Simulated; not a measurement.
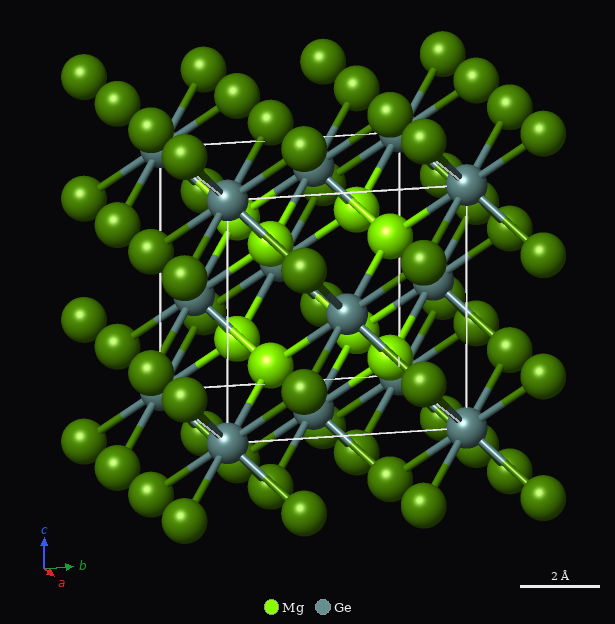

The figure gives a ball-and-stick picture of the atoms, viewed slightly off an axis. One drawn cell (a repeat of the simulation cell) is framed, with atoms on its boundary repeated. Outside the box, the atoms bonded to those within are drawn, in fainter colours.

Mg2Ge, a = 6.366 Å, b = 6.366 Å, c = 6.366 Å, α = 90.00°, β = 90.00°, γ = 90.60°. Strictly the space group is Immm (No. 71, within 0.01 Å). It is a distorted form of a face-centred cubic structure, space group Fm-3m (No. 225) within 0.25 Å: antifluorite. Source of the structure: a structure type filled with these elements by a generator (whether the compound takes this form wasn't checked). The cell was then strained or its atoms displaced on purpose. It was run through an electronic-structure code as a DFT input.

This one geometry was computed with an electronic-structure code (DFT, plane waves, PAW) at three levels of theory: r2SCAN, HSE06 and PBE. It was relaxed with r2SCAN and then strained.

Question: How does the band gap change with the level of theory?

Answer: PBE: a gap of 0.10 eV, indirect; r2SCAN: a gap of 0.40 eV, indirect; HSE06: a gap of 0.47 eV, indirect.

Question: Collect the results in a table.

Answer:
| level | cutoff (eV) | k-mesh of the run's cell | gap (eV) | pressure (GPa) |
| --- | --- | --- | --- | --- |
| r2SCAN | 500 | 8×8×8 | 0.40 | 0.0 |
| HSE06 | 420 | 6×6×6 | 0.47 | 0.4 |
| PBE | 420 | 8×8×8 | 0.10 | 1.4 |

Gaps are taken on the k-mesh or band path of each run.

Wall times with 3 atoms in the input: PBE single point, 2 s; r2SCAN single point, 4.8 s; HSE06 single point, 51 s. They ran on 4 threads (processor not recorded). Launch command: `dft run input.yaml --threads 4 --pin off --max-ram 3686MiB --backend cpu --events-out ev --progress --plain --runs-dir out`. Each time covers all that its run computed. The program was a development build.
